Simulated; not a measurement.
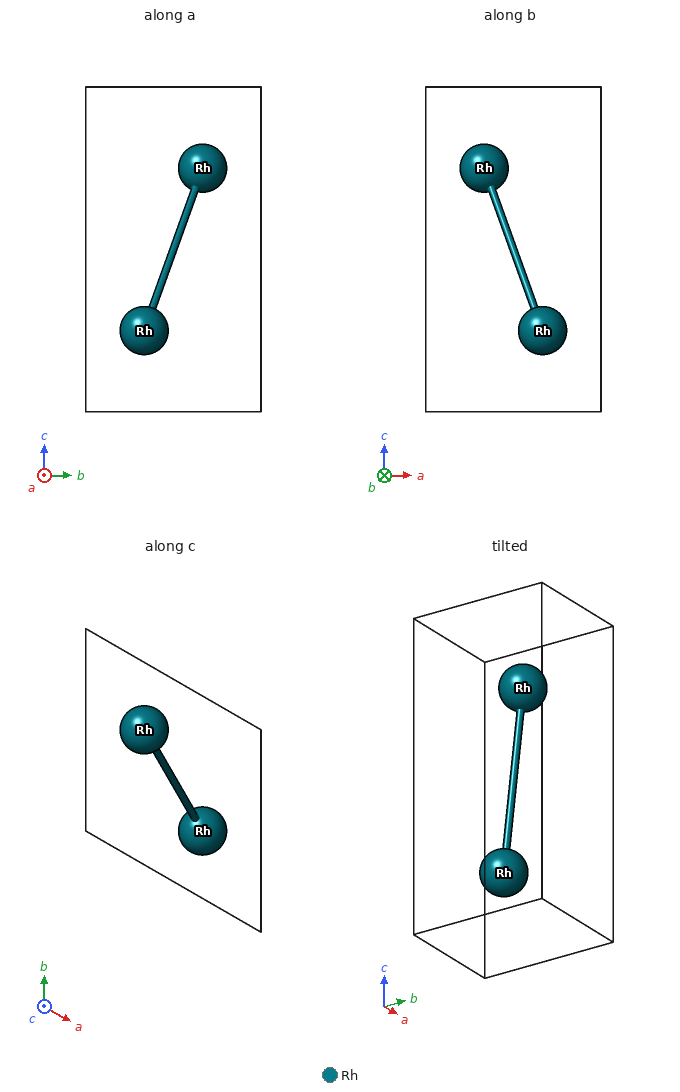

We look at a ball-and-stick model of the crystal along the a axis, along the b axis, along the c axis and slightly off an axis. The frame is the conventional unit cell; atoms at its boundary are shown with their periodic copies.

Lattice parameters: a = 2.688 Å, b = 2.688 Å, c = 4.314 Å, α = 90.00°, β = 90.00°, γ = 120.00°. Put a along x and b in the xy plane.

Q: Write down what is shown as a POSCAR file.

A:
```
Rh
1.0
     2.688    0.000    0.000
    -1.344    2.328    0.000
     0.000    0.000    4.314
Rh
2
Direct
  0.3333 0.6667 0.7500
  0.6667 0.3333 0.2500
```

It goes back to a structure type filled with this element by a generator (whether the element takes this form wasn't checked). The cell was then set to another volume. It was relaxed at fixed volume with the program, DFT r2SCAN, scalar-relativistic, plane waves, PAW.

At this level of theory the cell isn't at rest (compressed, at 6 GPa), so its distances can differ from those at equilibrium, the more so the softer the solid.

Cost: the r2SCAN fixed-volume relaxation behind this (2 atoms in its input) needed 6.5 s of wall time on 2 threads (processor not recorded). The program was a development build.
